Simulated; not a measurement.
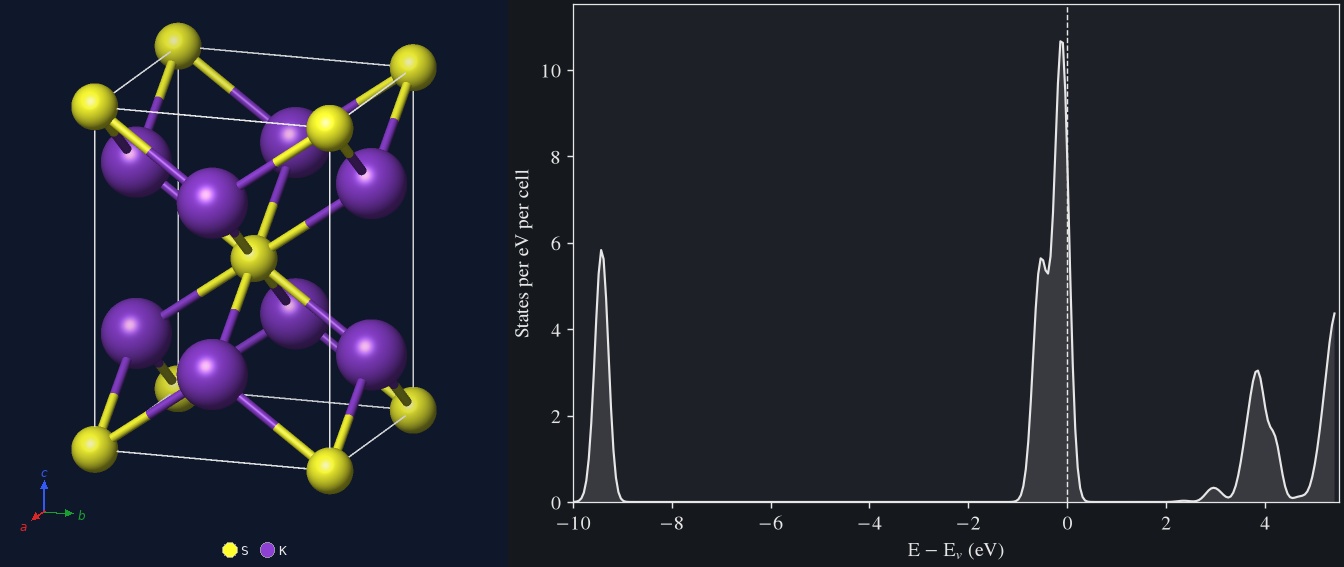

Density of states of K₂S, space group I4/mmm, 3 atoms in the cell, antifluorite type, uniaxial (x) strain +0.5%, beside the structure. DFT, PBE, plane waves, PAW, no spin polarisation, 6×6×6 k mesh, Fermi-Dirac smearing of 0.02 eV. Energies are counted from the top of the valence band. The curve is built from the levels of the k mesh with Gaussians 0.3 eV wide, which also blur the band edges.

There is a gap; over the k points computed it is 2.36 eV (indirect; the smallest direct gap is 2.56 eV). The upper group of valence states starts about 0.7 eV under the valence-band top, with a gap beneath it; it holds about 6 electrons a cell. Within the window shown, the tallest peak of the filled states lies 0.1 eV under the valence-band top, at about 11 states per eV and cell.

Cost: the PBE single point behind this (3 atoms in its input) took 1 s of wall time on 4 threads of Arm Neoverse V2. The host was shared with other jobs. The program was a development build.
